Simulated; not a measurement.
# linear V chain, moments started antiparallel: period, moment and channels by functional, part 2 of 4

Wanted: the relaxed geometry and the open channels of the linear V chain, moments started antiparallel, by several methods.

DFT PBE, plane waves, PAW; relaxation of a chain's period (the session's first sound run).

So far, absolute moment (μB): step 2 (the relaxed wire, level PBE, cutoff 420 eV) 4.77.

**3. The perfect wire, level PBE, cutoff 420 eV**

This step: DFT PBE, plane waves, PAW; channels and complex bands of a perfect chain.

At the relaxed period the Bloch states of the perfect chain are found at each energy: those that move forward count the open channels, and those that decay describe how a disturbance dies away inside the wire itself. An energy step of 0.035 eV is under the 0.039 eV that the program asks for its thermal average at 300 K.

Contents of input.yaml:

```yaml
crystal:
  lattice:
    - [7.5, 0.0, 0.0]
    - [0.0, 7.5, 0.0]
    - [0.0, 0.0, 4.4228682948]
  atoms:
    - { symbol: V, position: [0.5, 0.5, 0.0], spin: 1.74 }
    - { symbol: V, position: [0.5, 0.5, 0.5], spin: -1.74 }
magnetization:
  spin_polarized: true
kpoints:
  mp_grid: { grid: [1, 1, 19] }
  band_path: { path: ["Γ", Z], npoints: 60 }
scf:
  occupations: { method: fermi_dirac, width: 0.05 }
hamiltonian:
  xc: pbe
output:
  transmission:
    e_range: [-2, 2]
    de: 0.035
    kmesh: [1, 1]
    reduced_basis: true
    leads: [[0, 0]]
  dos: { projected: true, e_range: [-6, 4] }
  write_potential: true
  write_density: true
  volumetric_format: npy
  elf: true
```

On the command line:

```bash
> dft run input.yaml --threads 4 --pin off --max-ram 8192MiB --backend cpu --events-out ev --progress --plain --runs-dir out
```

Numbers of over 12 decimals in the logs are rounded to 6 here.

The program printed:

```text
[...]
Crystal: 2 atoms, lattice volume = 248.786 Å³
Basis set: ecut = 420 eV, 4935 PW (Γ)
Bands: 19, of which v1, the nominal top of the filled ones, is band 13 counted from 1 (12 counted from 0)
Symmetry: 16 space group operations
[...]
k-points: 10 of 19
[...]
Starting moments: Σ|m| = 3.48 μB on 2 of 2 sites
[...]
SCF iter   1: F=—  HF=-5813.464504 eV  |F-HF|=—  |Δ(HF+E_count)|=         —  Δρ=2.42e-2 (↑2.42e-2 ↓2.42e-2)  dr2=5.62e0  dr2_m=6.25e-1  M=0.000 μB ∫|m|=4.631 μB  β_m=0.30  ethr=3.10e-3  ⟨swp⟩=6.1  Hψ=888  notcnv=0  defer=1
[...]
SCF iter  12: F=-5817.128021 eV  HF=-5817.128021 eV  |F-HF|=1.58e-10  |Δ(HF+E_count)|=   4.80e-9  Δρ=7.43e-7 (↑7.43e-7 ↓7.43e-7)  dr2=1.24e-9  dr2_m=6.78e-10  M=0.000 μB ∫|m|=4.773 μB  ethr=1.87e-10  ⟨swp⟩=3.3  Hψ=578  notcnv=0
SCF 1 converged in 12 iterations: F = -5817.128021 eV  dr2 = 1.24e-9
[...]
transmission: 12 of 72 steps passed
transmission: 18 of 72 steps passed
[...]
transmission: 72 of 72 steps passed
Symmetry: 8 space group operations
[...]
the translation (0, 0, 0.5) carries every atom to within crystal.symmetry.tolerance of an atom of its element with the starting moment reversed, but both spin channels are solved: the run starts from a saved state that isn't shown to keep it, or this solve from the single point that its walk made first
[...]
SCF iter  11: F=-5817.149286 eV  HF=-5817.149286 eV  |F-HF|=1.29e-8  |Δ(HF+E_count)|=  1.55e-11  Δρ=1.47e-6 (↑9.54e-7 ↓1.47e-6)  dr2=1.41e-8  dr2_m=1.09e-9  M=0.000 μB ∫|m|=4.718 μB  ethr=5.47e-11  ⟨swp⟩=1.0  Hψ=1108  notcnv=0
SCF 2 converged in 11 iterations: F = -5817.149286 eV  dr2 = 1.41e-8
[...]
SCF iter   2: F=-5817.149286 eV  HF=-5817.149286 eV  |F-HF|=7.97e-9  |Δ(HF+E_count)|=  5.59e-10  Δρ=1.05e-6 (↑8.21e-7 ↓1.05e-6)  dr2=9.00e-9  dr2_m=5.12e-10  M=0.000 μB ∫|m|=4.718 μB  ethr=5.41e-11  ⟨swp⟩=2.6  Hψ=629  notcnv=0
SCF 3 converged in 2 iterations: F = -5817.149286 eV  dr2 = 9.00e-9
transmission: 12 of 72 steps passed
transmission: 18 of 72 steps passed
[...]
transmission: 72 of 72 steps passed
[...]
SCF iter   4: F=—  HF=-5817.149022 eV  |F-HF|=—  |Δ(HF+E_count)|=   6.93e-4  Δρ=1.84e-4 (↑1.84e-4 ↓1.83e-4)  dr2=1.55e-4  dr2_m=2.43e-5  M=-0.000 μB ∫|m|=4.720 μB  ethr=3.85e-6  ⟨swp⟩=1.0  Hψ=1220  notcnv=0
an SCF along what the orbitals of the run's state read of its open shells (or to have them read: on a GPU, or by another smearing), with 8 of the crystal's symmetry operations and the antiferromagnet's anti-translation given up, reached no lower state that the run goes on to. This is no proof of a minimum
WARN: The output density's exchange-correlation potential varies sharply where the density is thin. Do not read a vacuum level from v_tot or v_xc, or from such a field of the output density. On a cell that repeats whose density bears no net charge and no dipole along the vacuum's axis use v_es (v_loc + v_h of the components); under efield.dipole_correction with no amplitude use v_es + v_field, which holds any externa [...]
NSCF: frozen V_eff on 61 k-points
[...]
SCF converged after 2 iterations
Stability not told: the SCF's own minimisation came to no verdict on its close; the lowest value that the minimisation read is 4.5e-2 (residual 7.7e-6): no lower mode is shown, and none is ruled out
Magnetization: 0.0002 μB (13.0001 up, 12.9999 down)
Absolute magnetization: 4.7179 μB (∫|ρ↑−ρ↓|, with the PAW one-centre terms)
[...]
Per-site moments (μB) at R_I (Å): [(1.723388, 0.912217), (-1.723251, 0.912217)]
Free energy (F): -5817.149286 eV
[...]
Internal energy: -5817.109951 eV  (E = F + TS)
E sigma→0 (E₀):  -5817.129619 eV
Entropy (-TS):   -0.039335 eV (-19.667 meV/atom)
Fermi energy:    -1.405350 eV
[...]
--- Band table (eV; the first three rows and the last of 20) ---
  k-point 0 ↑: bands = [... 9 lower, -2.9654, -2.9654, -2.6592, -2.0604, -1.3965, 0.0938, 0.0938, 0.2851, ... 2 higher]
  k-point 1 ↑: bands = [... 9 lower, -2.9473, -2.9473, -2.6395, -2.0548, -1.3902, 0.0874, 0.0874, 0.2779, ... 2 higher]
  k-point 2 ↑: bands = [... 9 lower, -2.8938, -2.8938, -2.5806, -2.0382, -1.3716, 0.0655, 0.0655, 0.2567, ... 2 higher]
  k-point 9 ↓: bands = [... 9 lower, -1.9498, -1.8837, -1.8239, -1.1665, -1.1270, -0.8992, -0.7511, -0.7511, ... 2 higher]
--- Transmission ---
  basis      : 497 plane waves across, 6 finite elements along
  points     : 1, standing for a mesh of 1 x 1
  filling    : by the input's occupations and mesh, since the crystals that have channels conduct as metals do. If one of these is a semiconductor, that mesh has misplaced its level
  energies   : 115 from -2.000000 to 1.990000 eV about the Fermi level, 0.035000 eV apart; the leads are filled to 0.000000 eV, and channels, transmission and decay are at -0.005000 eV
  crystal 0  : V2, at the sites [0, 0], period 4.4229 Å: whole cells are its period
    offset         : up to 0.0000 Å between an atom of the period and one for which it stands
    filled         : 18.1 meV under the level at which it is neutral
    channels       : 1.000000e0 up, 1.000000e0 down
    conductance    : 1.9497e14 S/m² at 300 K; may be off by some 0.1 % by where its bands' edges are placed, 12.2 % from the distance to neutral
```

Run time: 87 s. Hardware: 4 threads of Arm Neoverse V2, shared host; peak memory 0.65 GiB; 5.4 min of CPU time.

The column dr2 measures how far the density is from self-consistency, as an energy; F and HF (Harris–Foulkes) agree once it is small.

This step gave:

```yaml
energy_at_zero_smearing: -5817.1296 eV
absolute_moment: 4.718 μB
channels_at_the_energy_nearest_the_fermi_level_spin_up: 1
channels_at_the_energy_nearest_the_fermi_level_spin_down: 1
conductance_of_the_lead_as_this_run_defines_it: 1.415 G₀
band_gap: 0 eV
```

Open channels of the lead against energy, zero at the Fermi level:

```tsv
energy (eV)	spin up	spin down
-2.0000	1	1
-1.7550	1	1
-1.5100	3	3
-1.2650	3	3
-0.9850	4	4
-0.7400	4	4
-0.4950	3	3
-0.2500	1	1
-0.0050	1	1
0.2400	2	2
0.4850	1	1
0.7650	3	3
1.0100	3	3
1.2550	3	3
1.5000	2	2
1.7450	1	1
```

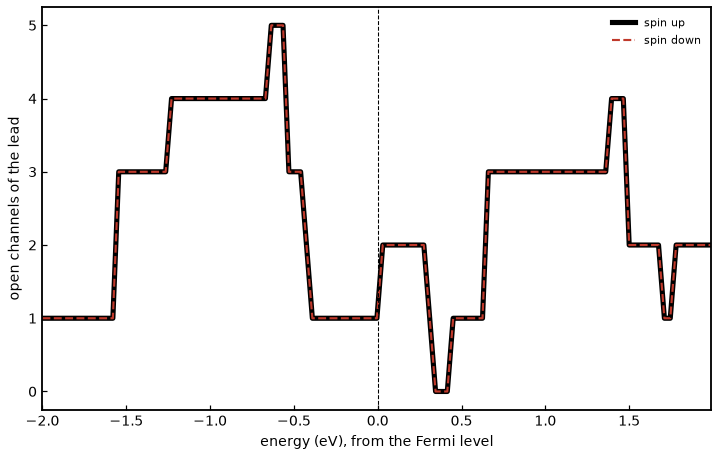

Open channels of the lead against energy.

Spin up; the slowest values at each energy, most degenerate partners merged, listed up to 1.5 1/Å. Table of Im kz of the slowest decaying states by energy, zero at the Fermi level:

```tsv
energy (eV)	decay 1 (Å⁻¹)	decay 2 (Å⁻¹)	decay 3 (Å⁻¹)	decay 4 (Å⁻¹)
-2.0000	0.360	0.461	0.884	1.00
-1.7550	0.243	0.378	0.819	0.955
-1.5100	0.270	0.743	0.901	1.05
-1.2650	0.0561	0.651	0.842	1.02
-0.9850	0.507	0.764	0.978	1.11
-0.7400	0.278	0.683	0.942	1.08
-0.4950	0.0576	0.581	0.905	1.05
-0.2500	0.0714	0.140	0.307	0.438
-0.0050	0.0929	0.109	0.162	0.413
0.2400	0.0966	0.154	0.455	0.778
0.4850	0.105	0.111	0.309	0.464
0.7650	0.117	0.399	0.445	0.666
1.0100	0.116	0.382	0.437	0.601
1.2550	0.106	0.261	0.433	0.518
1.5000	0.0301	0.0818	0.365	0.405
1.7450	0.0089	0.200	0.332	0.340
```

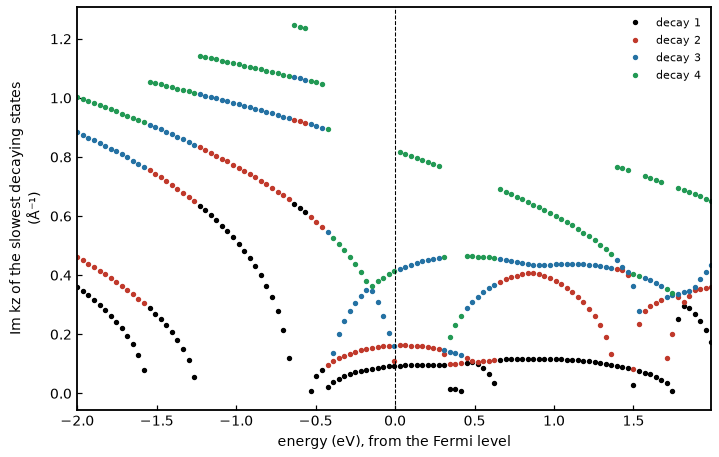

Im kz of the slowest decaying states, plotted against energy.

Spin down; the slowest values at each energy, most degenerate partners merged, listed up to 1.5 1/Å. The Im kz of the slowest decaying states by energy, zero at the Fermi level:

```tsv
energy (eV)	decay 1 (Å⁻¹)	decay 2 (Å⁻¹)	decay 3 (Å⁻¹)	decay 4 (Å⁻¹)
-2.000	0.360	0.461	0.884	1.00
-1.510	0.270	0.743	0.901	1.05
-0.985	0.507	0.764	0.978	1.11
-0.495	0.0576	0.581	0.905	1.05
-0.005	0.0929	0.110	0.162	0.413
0.485	0.105	0.111	0.309	0.464
1.010	0.116	0.382	0.437	0.601
1.500	0.0294	0.0818	0.365	0.405
```

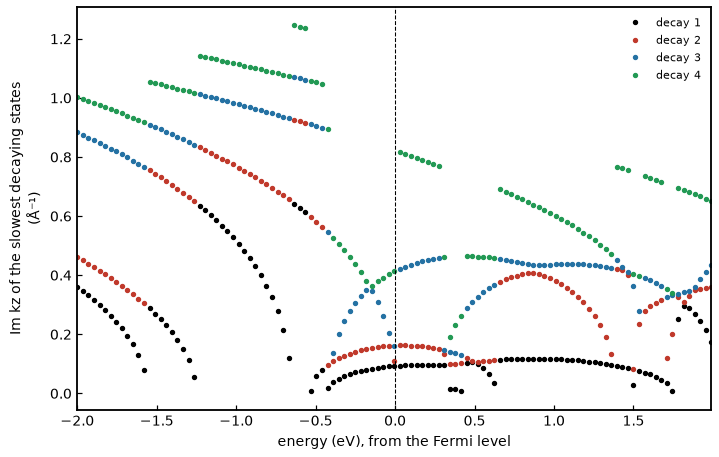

Im kz of the slowest decaying states, plotted against energy.

The electronic bands at the labelled points (eV, zero at the Fermi level):

```tsv
point	up 12	up 13	up 14	up 15	down 12	down 13	down 14	down 15
Γ	-1.25	-0.66	0.01	1.50	-1.25	-0.66	0.01	1.50
Z	-0.42	0.28	0.31	0.42	-0.42	0.28	0.32	0.42
```

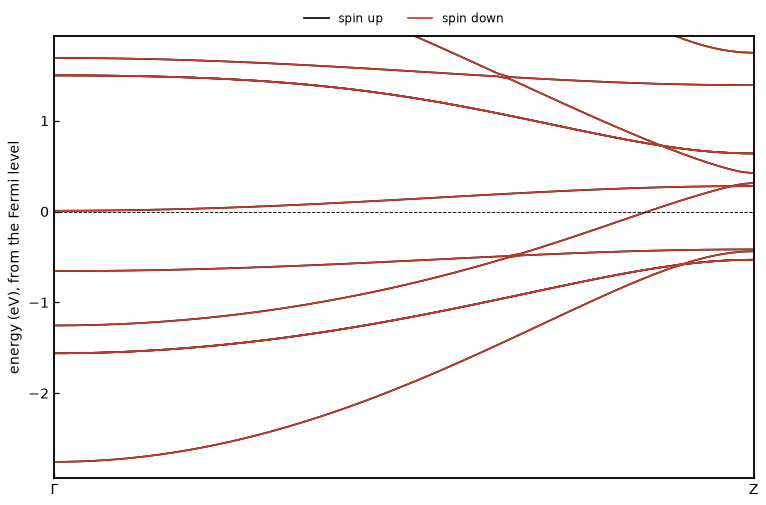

Electronic bands along the path; the two colours are the two spins.

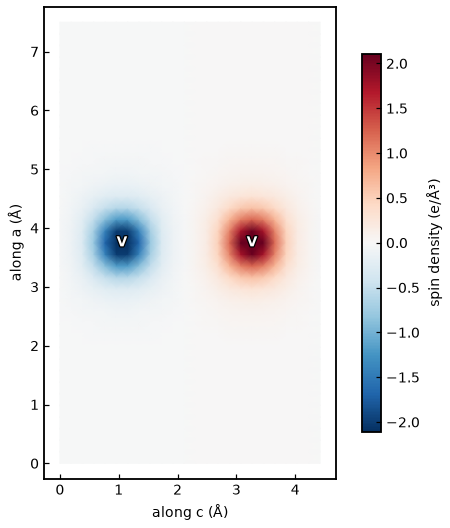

Spin density in the ca plane at fractional y = 0.500, with atoms of V within 0.2 Å of it. The map starts off the cell's origin, so that atoms lie inside it.

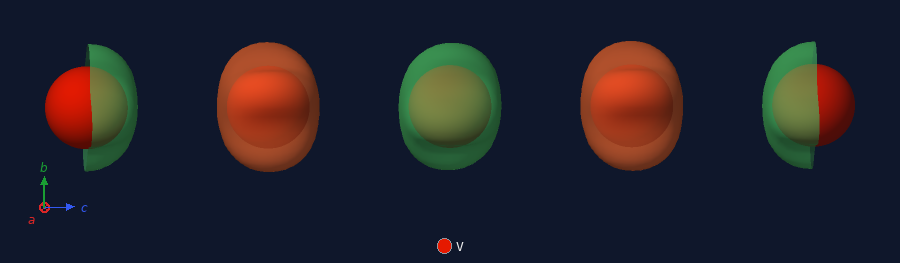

Surfaces of spin density = ±0.41 e/Å³, which hold about 50 % of the integral of its size. The two colours are the two signs. 1×1×2 cells are drawn.

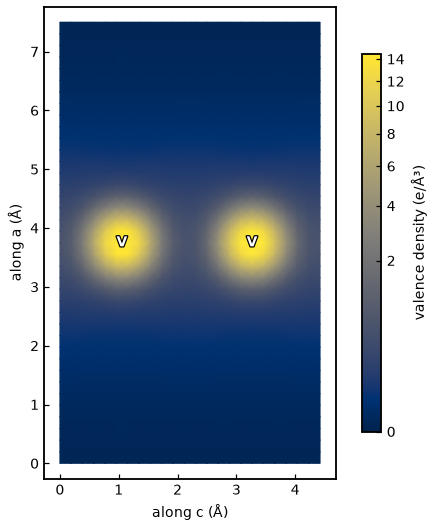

Valence density in the ca plane at fractional y = 0.500, with atoms of V within 0.2 Å of it. It is the smooth field of the valence electrons, not physical close to the nuclei. The map starts off the cell's origin, so that atoms lie inside it. The colour scale is stretched toward low values.

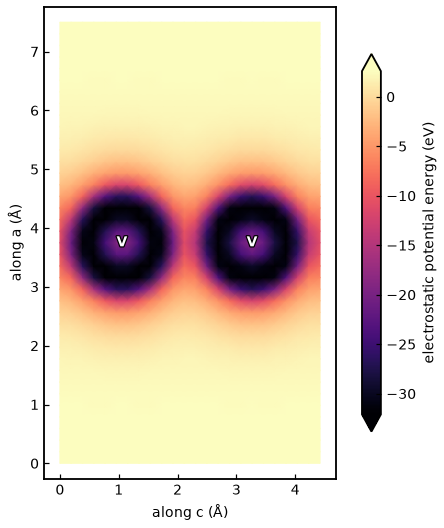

Electrostatic potential energy in the ca plane at fractional y = 0.500, with atoms of V within 0.2 Å of it. With pseudopotentials it is smooth inside the atoms' cores, unlike the true potential. The map starts off the cell's origin, so that atoms lie inside it.

By hand: the program gives 1.9497 × 10^14 S/m² over the cell's cross-section of 56.25 Å² = 5.625 × 10^-19 m², so one cell conducts 1.097 × 10^-4 S. Divided by G0 = 2e²/h = 7.748 × 10^-5 S this is 1.42 G0, a resistance of 9.12 kΩ.

At the computed energy nearest the Fermi level there are 1 spin-up and 1 spin-down channels, and the thermal average gives 1.42 G₀.

**4. Relaxation of atoms and period, cutoff 500 eV**

This step: DFT r2SCAN, plane waves, PAW; relaxation of a chain's period.

The relaxation is repeated under another functional. r2SCAN also reads the kinetic-energy density; it often gives larger moments and wider gaps than PBE, at a higher cost. Against the first PBE run of this kind, the cutoff is 500 eV against 420.

input.yaml, the sections that differ from step 3:

```yaml
crystal:
  lattice:
    - [7.5, 0.0, 0.0]
    - [0.0, 7.5, 0.0]
    - [0.0, 0.0, 5.814]
  atoms:
    - { symbol: V, position: [0.5, 0.5, 0.0], spin: 3.0 }
    - { symbol: V, position: [0.5, 0.5, 0.5], spin: -3.0 }
kpoints:
  mp_grid: { grid: [1, 1, 14] }
hamiltonian:
  xc: r2scan
relax:
  cell: { fix: [a, b, alpha, beta, gamma] }
  max_steps: 60
# magnetization, scf: as in step 3
# output: removed
```

The program printed:

```text
[...]
Crystal: 2 atoms, lattice volume = 327.038 Å³
Basis set: ecut = 500 eV, 8373 PW (Γ), exchange–correlation on 240×240×180 points (64 copies of the dense FFT grid, shifted against one another)
Bands: 20, of which v1, the nominal top of the filled ones, is band 13 counted from 1 (12 counted from 0)
Symmetry: 16 space group operations
[...]
0.000000      -0.358531       0.000000
        0.000000       0.000000      -0.000299
  P = ⅓ Tr σ = -0.2391 GPa (-2.391 kbar)
--- Relaxed structure (6 steps of the walk, 6 accepted, 1 SCFs on fresh bases) ---
[...]
cell:  # Å, volume = 273.0840 Å³
    - [7.5, 0.0, 0.0]
    - [0.0, 7.5, 0.0]
    - [0.0, 0.0, 4.854827]
  atoms:
    - { symbol: V, position: [0.5, 0.5, 0.0] }
    - { symbol: V, position: [0.5, 0.5, 0.5] }
[key lines of the parts left out:]
SCF converged after 12 iterations
Magnetization: 0.0000 μB (13.0000 up, 13.0000 down)
Free energy (F): -5826.990988 eV
Fermi energy:    -1.317850 eV
```

Elapsed: 50 s, on 4 threads; peak memory 1.3 GiB; 3.2 min of CPU time.

Step by step:

```tsv
step	energy less that of the first step (eV)	largest force component (eV/Å)	pressure (GPa)	volume (Å³)
1	0.0000	0.0000	-0.66	327.04
2	-0.0679	0.0000	-0.62	318.69
3	-0.1805	0.0000	-0.55	302.75
4	-0.2642	0.0000	-0.43	286.81
5	-0.2933	0.0000	-0.19	270.86
6	-0.2942	0.0000	-0.23	273.08
7*	-0.2923	0.0000	-0.24	273.08
```

Relaxation steps marked * repeat the geometry before them on a plane-wave basis chosen anew for their cell, so energy and pressure can jump there.

The run keeps the 16 symmetry operations that it works with, so distortions that break them were not tested.

```tsv
cell as run	before	after	change
c (Å)	5.814	4.855	-16.5 %
```

The relaxed structure:

```cif
data_structure
_symmetry_space_group_name_H-M 'P 1'
_symmetry_Int_Tables_number 1
_cell_length_a 7.5000
_cell_length_b 7.5000
_cell_length_c 4.8548
_cell_angle_alpha 90.000
_cell_angle_beta 90.000
_cell_angle_gamma 90.000
_cell_volume 273.08
loop_
_atom_site_label
_atom_site_type_symbol
_atom_site_fract_x
_atom_site_fract_y
_atom_site_fract_z
_atom_site_occupancy
V1 V 0.50000 0.50000 0.00000 1
V2 V 0.50000 0.50000 0.50000 1
```

The cell's length comes to 4.855 Å, +9.8 % against the first run, with an absolute moment of 6.54 μB a cell. That is -16 % against the start, more than a small adjustment.

The cell shrank by 16.5 % in its periodic edges.

**5. The perfect wire, level r2SCAN, cutoff 500 eV**

This step: DFT r2SCAN, plane waves, PAW; channels and complex bands of a perfect chain.

The channels are counted again under r2SCAN, at the period that it gave. Its window is narrower, to save time.

Contents of input.yaml:

```yaml
crystal:
  lattice:
    - [7.5, 0.0, 0.0]
    - [0.0, 7.5, 0.0]
    - [0.0, 0.0, 4.8548274679]
  atoms:
    - { symbol: V, position: [0.5, 0.5, 0.0], spin: 2.53 }
    - { symbol: V, position: [0.5, 0.5, 0.5], spin: -2.53 }
magnetization:
  spin_polarized: true
kpoints:
  mp_grid: { grid: [1, 1, 17] }
  band_path: { path: ["Γ", Z], npoints: 60 }
scf:
  occupations: { method: fermi_dirac, width: 0.05 }
hamiltonian:
  xc: r2scan
output:
  transmission:
    e_range: [-0.7, 0.7]
    de: 0.035
    kmesh: [1, 1]
    reduced_basis: true
    leads: [[0, 0]]
  dos: { projected: true, e_range: [-6, 4] }
```

The program printed:

```text
[...]
Crystal: 2 atoms, lattice volume = 273.084 Å³
Basis set: ecut = 500 eV, 6945 PW (Γ), exchange–correlation on 240×240×144 points (64 copies of the dense FFT grid, shifted against one another)
Bands: 20, of which v1, the nominal top of the filled ones, is band 13 counted from 1 (12 counted from 0)
Symmetry: 16 space group operations
[...]
k-points: 9 of 17
[...]
filling    : by a second SCF (8 iterations) under fermi_dirac of width 0.025852 eV on a mesh of 1 x 1 x 49, whose Fermi level is -1.302358 eV
[...]
crystal 0  : V2, at the sites [0, 0], period 4.8548 Å: whole cells are its period
[...]
filled         : 0.4 meV over the level at which it is neutral
    channels       : 0.000000e0 up, 0.000000e0 down
[...]
slowest decay  : 0.0154 /Å at (0.0000, 0.0000)
[key lines of the parts left out:]
SCF converged after 2 iterations
Magnetization: 0.0000 μB (13.0000 up, 13.0000 down)
Free energy (F): -5826.997676 eV
Fermi energy:    -1.300906 eV
```

Run time: 4.3 min. Hardware: 4 threads; peak memory 1.2 GiB; 15 min of CPU time.

At the computed energy nearest the Fermi level there are 0 spin-up and 0 spin-down channels, and the thermal average gives 0.328 G₀; the gap is 0.08 eV.

**6. The relaxed wire**

This step: DFT PBEsol, plane waves, PAW; relaxation of a chain's period.

The relaxation is repeated under another functional. PBEsol weakens PBE's gradient terms and usually lands between LDA and PBE.

input.yaml, the sections that differ from step 5:

```yaml
crystal:
  lattice:
    - [7.5, 0.0, 0.0]
    - [0.0, 7.5, 0.0]
    - [0.0, 0.0, 5.814]
  atoms:
    - { symbol: V, position: [0.5, 0.5, 0.0], spin: 3.0 }
    - { symbol: V, position: [0.5, 0.5, 0.5], spin: -3.0 }
kpoints:
  mp_grid: { grid: [1, 1, 14] }
hamiltonian:
  xc: pbesol
relax:
  cell: { fix: [a, b, alpha, beta, gamma] }
  max_steps: 60
# magnetization, scf: as in step 5
# output: removed
```

The program printed:

```text
[...]
Crystal: 2 atoms, lattice volume = 327.038 Å³
Basis set: ecut = 420 eV, 6411 PW (Γ), exchange–correlation on 108×108×80 points (8 copies of the dense FFT grid, shifted against one another)
Bands: 20, of which v1, the nominal top of the filled ones, is band 13 counted from 1 (12 counted from 0)
Symmetry: 16 space group operations
[...]
0.000000      -0.310518       0.000000
        0.000000       0.000000      -0.046670
  P = ⅓ Tr σ = -0.2226 GPa (-2.226 kbar)
--- Relaxed structure (11 steps of the walk, 11 accepted, 1 SCFs on fresh bases) ---
[...]
cell:  # Å, volume = 229.2621 Å³
    - [7.5, 0.0, 0.0]
    - [0.0, 7.5, 0.0]
    - [0.0, 0.0, 4.075771]
  atoms:
    - { symbol: V, position: [0.5, 0.5, 0.0] }
    - { symbol: V, position: [0.5, 0.5, 0.5] }
[key lines of the parts left out:]
SCF converged after 9 iterations
Magnetization: 0.0000 μB (13.0000 up, 13.0000 down)
Free energy (F): -5762.145156 eV
Fermi energy:    -1.581661 eV
```

Elapsed: 15 s, on 4 threads; peak memory 0.61 GiB.

Step by step:

```tsv
step	energy less that of the first step (eV)	largest force component (eV/Å)	pressure (GPa)	volume (Å³)
1	0.0000	0.0000	-0.91	327.04
2	-0.1918	0.0000	-0.93	313.31
3	-0.4180	0.0000	-0.95	297.37
4	-0.6415	0.0000	-0.93	281.43
5	-0.8498	0.0000	-0.85	265.48
6	-1.0107	0.0000	-0.59	249.13
7	-1.0678	0.0000	-0.48	238.48
8	-1.0785	0.0000	0.26	222.54
9	-1.0989	0.0000	-0.41	232.77
10	-1.1052	0.0000	-0.10	227.46
11	-1.1066	0.0000	-0.22	229.26
12*	-1.1050	0.0000	-0.22	229.26
```

Relaxation steps marked * repeat the geometry before them on a plane-wave basis chosen anew for their cell, so energy and pressure can jump there.

Forces are held to the 16 operations that the run works with; a distortion that breaks them can't arise in this run.

```tsv
cell as run	before	after	change
c (Å)	5.814	4.076	-29.9 %
```

The relaxed structure:

```
V
1.0
     7.50000    0.00000    0.00000
     0.00000    7.50000    0.00000
     0.00000    0.00000    4.07577
V
2
Direct
  0.50000 0.50000 0.00000
  0.50000 0.50000 0.50000
```

The cell's length comes to 4.076 Å, -7.8 % against the first run, with an absolute moment of 3.06 μB a cell. That is -30 % against the start, more than a small adjustment.

[end of part 2 of 4]

[Logs are printed without paths, hosts, clocks, repeated set-up lines and the standing remarks that a program may print on its own settings, such as how far it seeks lower states.]

[Hosts, paths, dates, database ids (printed as entryN), source tags and the programs' standing remarks are cut or masked in the printed files.]
